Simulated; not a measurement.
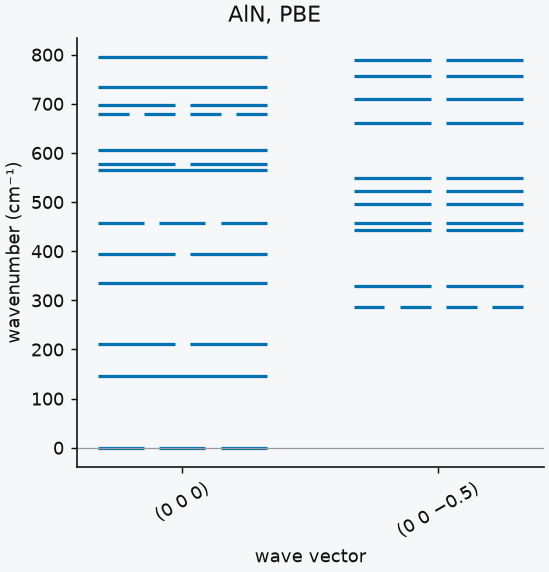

Caption: Phonon frequencies at several wave vectors (in fractions of the reciprocal vectors of the given cell) for AlN, space group P4_2/mnm (No. 136) (cell built by us, not taken from a database). Imaginary frequencies are drawn as negative.

No frequency is imaginary, so the structure is stable to these displacements at the wave vectors computed. The highest mode among the wave vectors computed lies at 794.9 cm⁻¹, at (0 0 0) (at the zone centre itself the field of polar modes is left out).

Method: harmonic phonon frequencies at the irreducible points of a q mesh with atoms at rest in the given cell, q in fractions of the reciprocal cell vectors, no long-range term at q = 0, imaginary frequencies are negative, the first points where there are many; plane waves with PAW datasets. Level: PBE, no spin polarisation.

- wave cutoff: 420 eV
- k mesh: 4×4×8
- occupations: fixed
- pressure: 0 GPa
- phonon method: linear response
- q mesh: 1×1×2

Structure:
```
CELL_PARAMETERS angstrom
5.32961 0.00000 0.00000
0.00000 5.32961 0.00000
0.00000 0.00000 3.12197
ATOMIC_POSITIONS crystal
Al 0.67697 0.67697 0.00000
Al 0.17697 0.82303 0.50000
Al 0.82303 0.17697 0.50000
Al 0.32303 0.32303 0.00000
N 0.81542 0.81542 0.50000
N 0.18458 0.18458 0.50000
N 0.68458 0.31542 0.00000
N 0.31542 0.68458 0.00000
```

Keep in mind: response not fully shown to be converged on the k mesh.

Time and hardware: the PBE phonon run behind this took 43 s of wall time on 4 threads of Arm Neoverse V2, with a peak memory of 0.87 GiB. Launch command: `dft run input.yaml --threads 4 --pin off --max-ram 8192MiB --backend cpu --events-out ev --progress --plain --runs-dir out`. The host was shared, so the time is rough. The program was a development build.
